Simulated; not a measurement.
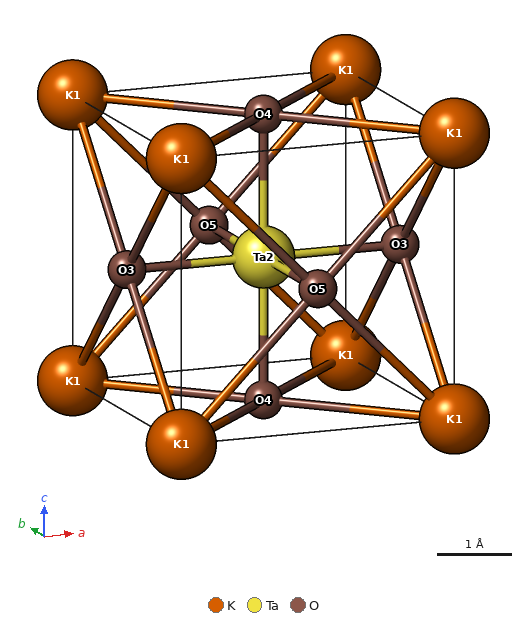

Figure 1. The structure (ball-and-stick view of the cell of the calculation, seen slightly off an axis; atoms are numbered from 1 in the order of the input). An atom can appear more than once, as a periodic image.

## Run report: KTaO3, single-point calculation

System: KTaO3 (Pm-3m, 5 atoms in the cell).
Method: DFT, r2SCAN, plane waves, PAW, no spin polarisation.

The structure was built on a prototype by a generator; it need not be a known phase. Figures and captions count atoms from 1; the log counts them from 0 in places.

### What the program printed
```
Warning: output.forces, output.stress, relax.cell or npt_langevin: where a Kohn–Sham band that disperses or a degenerate level is filled in part under the method tetrahedron, the forces or the stress that this run publishes need not agree with its energy (scf.occupations.method in the input reference, under Limitations); prefer a smearing scheme for the forces or the stress
scf.n_extra_bands = 1 over 20 filled bands (N_el = 40.0): the run solves 21 bands
Engine: dft, aarch64-unknown-linux-gnu
Pseudopotentials: kind: paw
Pseudopotential: K, paw, valence charge 9, recommended cutoff 500 eV (meta_gga), K.paw
Pseudopotential: Ta, paw, valence charge 13, recommended cutoff 500 eV (meta_gga), Ta.paw
Pseudopotential: O, paw, valence charge 6, recommended cutoff 500 eV (meta_gga), O.paw
Functional definition: r2SCAN
  parameter k0 = 0.174
  parameter k1 = 0.065
  parameter a1 = 4.9479
  exchange = r2scan_x(k0 = k0, k1 = k1, a1 = a1)
  correlation = r2scan_c
Crystal: 5 atoms, lattice volume = 63.440 Å³
Basis set: ecut = 500 eV, 1575 PW (Γ), exchange–correlation on 120×120×120 points (64 copies of the dense FFT grid, shifted against one another)
Bands: 21, of which v1, the nominal top of the filled ones, is band 20 counted from 1 (19 counted from 0)
Symmetry: 48 space group operations
Space group: Pm-3m (ITA 221), of the structure as read, at distance tolerance 4.0e-5 Å
k-points: 20 of 512
Non-local potential: K, projectors of the file, l = 0: 3, l = 1: 2, l = 2: 2
Non-local potential: Ta, projectors of the file, l = 0: 3, l = 1: 2, l = 2: 2, l = 3: 1
Non-local potential: O, projectors of the file, l = 0: 2, l = 1: 2, l = 2: 1
PAW form: soft (Blöchl's): semilocal exchange-correlation on the pseudo side does not see the compensation charge
PAW frozen core: K, regenerated for the run's functional (the file was generated under x = pbe(κ = 0.804, μ = 0.2195149727645171), c = pbe(β = 0.06672455060314922))
PAW frozen core: Ta, regenerated for the run's functional (the file was generated under x = pbe(κ = 0.804, μ = 0.2195149727645171), c = pbe(β = 0.06672455060314922))
PAW frozen core: O, regenerated for the run's functional (the file was generated under x = pbe(κ = 0.804, μ = 0.2195149727645171), c = pbe(β = 0.06672455060314922))
PAW one-centre angular grid: K, 302 points (default); XC on 160 Gauss nodes
PAW one-centre angular grid: Ta, 590 points (default); XC on 160 Gauss nodes
PAW one-centre angular grid: O, 302 points (default); XC on 160 Gauss nodes
Initial density: superposition of atomic densities (neutral atoms: chi_scale 0, normalization atom), corrected by the library's trained network
Initial wavefunctions: pseudopotential atomic-orbital guess
Functional: x = r2scan, c = r2scan; τ floored in thin density (d = 2e-4 eV/Å³)
SCF iter   1: F=—  HF=-13199.318436 eV  |F-HF|=—  |Δ(HF+E_count)|=         —  Δρ=1.01e-2  dr2=7.52e-2  dr2_τ=2.48e-1  ethr=1.77e-3  ⟨swp⟩=6.5  Hψ=2168  notcnv=0
preconditioner: auto → Resta (q_TF=auto, 2.526 Å⁻¹)  ε∞=5.6  [insulator: Δε(μ)=3.114 eV  Ē_g=11.881 eV  n_scr=18 (ndim 8)  ℏωp=25.5 eV  f_vac=0.013  ε∞_Penn≈5.6]
SCF iter   2: F=—  HF=-13199.386729 eV  |F-HF|=—  |Δ(HF+E_count)|=   6.83e-2  Δρ=5.14e-3  dr2=7.92e-3  dr2_τ=3.36e-3  ethr=1.88e-4  ⟨swp⟩=2.2  Hψ=904  notcnv=0
SCF iter   3: F=—  HF=-13199.386773 eV  |F-HF|=—  |Δ(HF+E_count)|=   4.37e-5  Δρ=2.01e-3  dr2=1.60e-3  dr2_τ=1.75e-4  ethr=1.98e-5  ⟨swp⟩=2.0  Hψ=451  notcnv=0
SCF iter   4: F=—  HF=-13199.386723 eV  |F-HF|=—  |Δ(HF+E_count)|=   4.95e-5  Δρ=2.56e-4  dr2=2.13e-5  dr2_τ=4.56e-6  ethr=4.00e-6  ⟨swp⟩=2.1  Hψ=633  notcnv=0
SCF iter   5: F=—  HF=-13199.386744 eV  |F-HF|=—  |Δ(HF+E_count)|=   2.05e-5  Δρ=5.96e-5  dr2=2.53e-6  dr2_τ=1.51e-7  ethr=5.31e-8  ⟨swp⟩=2.0  Hψ=800  notcnv=0
SCF iter   6: F=—  HF=-13199.386744 eV  |F-HF|=—  |Δ(HF+E_count)|=   3.64e-7  Δρ=1.94e-5  dr2=2.62e-7  dr2_τ=1.49e-8  ethr=6.33e-9  ⟨swp⟩=3.0  Hψ=760  notcnv=0
SCF iter   7: F=-13199.386744 eV  HF=-13199.386744 eV  |F-HF|=5.71e-10  |Δ(HF+E_count)|=   1.15e-8  Δρ=2.35e-6  dr2=3.49e-9  dr2_τ=6.26e-10  ethr=2.50e-10  ⟨swp⟩=4.8  Hψ=1673  notcnv=0
SCF 1 converged in 7 iterations: F = -13199.386744 eV  dr2 = 3.49e-9
  greatest PAW one-centre occupation: 0.998 electrons in one spin orbital (limit 2), on the Ta atom at site 1 (counted from 0), in its partial waves of l = 0
SCF converged after 7 iterations
Stability not checked: this state was not tested for a lower state beside it, because cold or Methfessel-Paxton smearing, or corrected tetrahedra, fill the levels in a way that the test cannot read (fill_not_monotonic; see scf.lower_state_search)
Free energy (F): -13199.386744 eV
Harris-Foulkes:  -13199.386744 eV  (|F-HF|=5.71e-10)
Internal energy: -13199.386744 eV  (E = F + TS)
E sigma→0 (E₀):  -13199.386744 eV
Fermi energy:    8.352779 eV
--- Per-component energies (eV) ---
  E_band       = -288.683431
  E_kinetic    = 1149.615933
  E_local      = -2222.567662  (includes V_loc(G=0)·N_el)
  E_nonlocal   = 168.567337
  E_hartree    = 778.245955
  E_xc         = -559.947141
  E_vxc        = -726.549150  (∫ρ·V_xc dr)
  E_paw        = -9690.917971  (= ΣΔE_a)
  E_vpaw       = -256.526661  (= ΣTr[D̂ρ^β])
  E_aug_tail   = 0.003085  (compensation charges beyond the density's cutoff)
  E_vtau       = 42.280718  (kinetic-family band-sum trace: ∫τ·v_τ [+ j·A + Jᵃ·Aᵃ] dr)
  E_ewald      = -2821.337991
  E_core_change = -1.048288  (= ΣΔE_core)
  E_smearing   = -0.000000  (= −TS)
  E_closure    = -0.000000  (closes the sum)
  Σ components = -13199.386744   (vs F -13199.386744, Δ=0.00e0)
--- Forces (eV/Å), atoms counted from 1 ---
  atom   1  K     -0.00000000     0.00000000     0.00000000
  atom   2  Ta     0.00000000     0.00000000    -0.00000000
  atom   3  O      0.00000000    -0.00000000     0.00000000
  atom   4  O     -0.00000000     0.00000000    -0.00000000
  atom   5  O     -0.00000000    -0.00000000     0.00000000
  max |Σ_I F_I| component: 3.46e-29 eV/Å
--- Stress (GPa, compression-positive) ---
        0.296228       0.000000       0.000000
        0.000000       0.296228       0.000000
        0.000000       0.000000       0.296228
  P = ⅓ Tr σ = 0.2962 GPa (2.962 kbar)
--- Band table (eV; the first three rows and the last of 20) ---
  k-point 0: bands = ["-60.9280", "-26.7391", "-26.7389", "-26.7389", "-19.9541", "-10.0799", "-9.4342", "-9.4342", "-2.7433", "-2.7433", "-2.7212", "5.7714", "5.8400", "5.8400", "7.1042", "7.1042", "7.3501", "7.4848", "7.6294", "7.6294", "11.2483"]
  k-point 1: bands = ["-60.9279", "-26.7663", "-26.7380", "-26.7379", "-19.9469", "-10.0052", "-9.4280", "-9.2542", "-2.7373", "-2.7351", "-2.6847", "5.0427", "5.7542", "5.8138", "6.6294", "6.6617", "7.0943", "7.3086", "7.4371", "7.5467", "11.3103"]
  k-point 2: bands = ["-60.9277", "-26.8045", "-26.7366", "-26.7365", "-19.9367", "-9.9716", "-9.4192", "-8.8918", "-2.7236", "-2.7151", "-2.6462", "3.8239", "5.6505", "5.7695", "6.1383", "6.2247", "6.7921", "7.1586", "7.3427", "7.4799", "11.3661"]
  k-point 19: bands = ["-60.9267", "-26.8230", "-26.8229", "-26.8229", "-19.9022", "-8.5922", "-8.5502", "-8.5502", "-2.9780", "-2.9780", "-2.9463", "2.9783", "2.9783", "2.9876", "4.4514", "4.5163", "4.5163", "8.3128", "8.3128", "8.3528", "15.1320"]
```

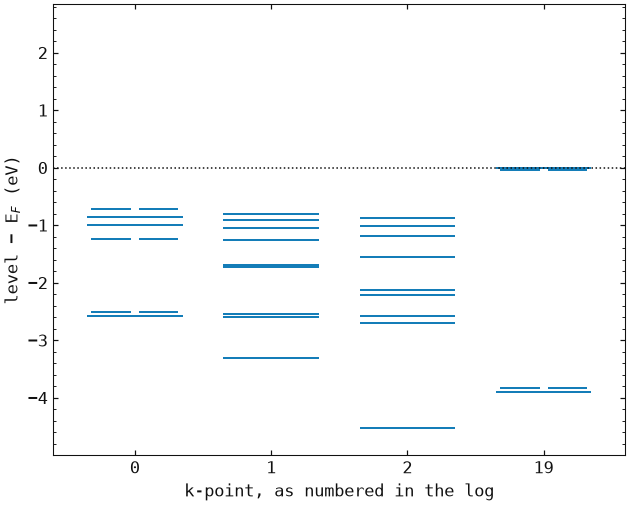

Figure 2. Kohn–Sham levels near the Fermi level (dotted) at the few k-points that the log prints; levels within 0.02 eV of each other stand side by side. Among these points the highest filled and lowest empty levels are 2.90 eV apart, which is the gap on the mesh.

The run was set up as follows.

### Input file
```yaml
crystal:
  lattice:
    - [3.9882991392, 0.0, 0.0]
    - [0.0, 3.9882991392, 0.0]
    - [0.0, 0.0, 3.9882991392]
  atoms:
    - { symbol: K, position: [0.0, 0.0, 0.0] }
    - { symbol: Ta, position: [0.5, 0.5, 0.5] }
    - { symbol: O, position: [0.0, 0.5, 0.5] }
    - { symbol: O, position: [0.5, 0.5, 0.0] }
    - { symbol: O, position: [0.5, 0.0, 0.5] }
basis:
  ecutwfc: 500
  ecutrho_ratio: 4
kpoints:
  mp_grid: { grid: [8, 8, 8], shift: [0.5, 0.5, 0.5] }
hamiltonian:
  xc: r2scan
scf:
  occupations: { method: tetrahedron }
  n_extra_bands: 1
output:
  forces: true
  stress: true
```

Command:
```bash
dft run input.yaml --threads 8 --pin off --max-ram 15360MiB --backend cpu --events-out ev --progress --plain --runs-dir out
```

### Summary

- outcome: converged
- space group (tolerance 0.01 Å): Pm-3m (221)
- electrons treated: 40
- free energy: −13199.3867 eV
- Fermi energy: 8.353 eV
- gap on the k-point mesh: 2.90 eV
- pressure: 0.30 GPa
- largest force (length of the vector): under 0.001 eV/Å
- hardware: 8 threads of Arm Neoverse V1, 24 GiB of memory available, shared host
- wall time: 0.99 s (CPU time 5.6 s)
- peak memory: 0.51 GiB

### Notes

Settings noted for this run: scf.n_extra_bands = 1, kpoints.mp_grid.shift = [0.5, 0.5, 0.5], scf.occupations.width = null, scf.occupations.method = "tetrahedron". Spin–orbit coupling is left out, which matters for Ta.
